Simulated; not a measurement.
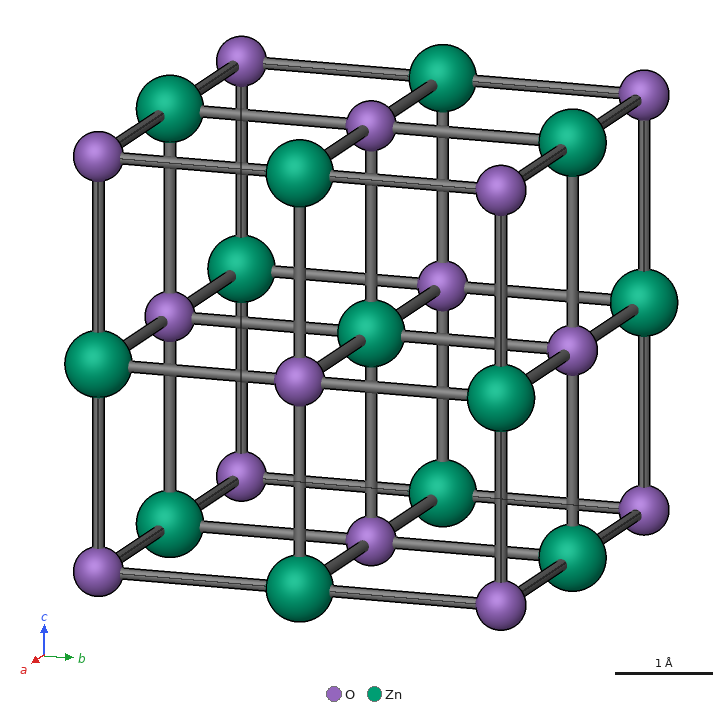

A ball-and-stick rendering, viewed slightly off an axis. The parallelepiped is the conventional unit cell. Cell: a = 4.42 Å, b = 4.42 Å, c = 4.42 Å, α = 90.00°, β = 90.00°, γ = 90.00°.

Shown is a generated cell, made by putting these elements into a known structure type (the compound may or may not exist in this form), as it stood before any relaxation. The program was used for an electronic-structure calculation on it.

Summary of the structure:

Answer. This is ZnO. Symmetry: Fm-3m (No. 225), face-centred cubic lattice. Type of structure: rock salt (NaCl type). Cell content 4 Zn, 4 O; Z = 4. The O atoms are each bonded to six Zn in an octahedral arrangement at about 2.2 Å. The neighbours of Zn are six O in an octahedral arrangement at about 2.2 Å. The bonds build a three-dimensional framework.

Method: DFT, PAW plane waves, PBE; plane-wave cutoff 420 eV, k-points about 0.25 Å⁻¹ apart, cold smearing of 0.074 eV, no spin polarisation.

What does the calculation say: metal or gapped?

Answer. A semiconductor at this level, with a gap of 0.48 eV on the k-mesh.

List the Bader charges.

Answer. Zn +1.25 e; O -1.25 e.

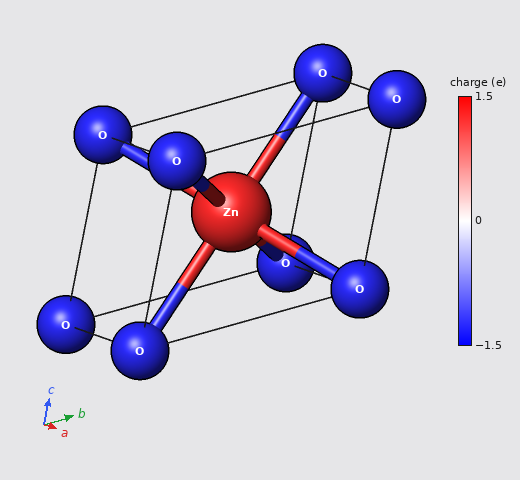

The atoms coloured by those charges. The run's cell of 2 atoms is drawn, so axes and origin can differ from the first picture.

Is the structure in equilibrium?

Answer. No. All forces vanish to within 0.01 eV/Å. The pressure is -9.1 GPa, so the cell would contract.

The run behind this (2 atoms in its input) took 9.1 s of wall time on one thread (processor not recorded). The program was a development build.
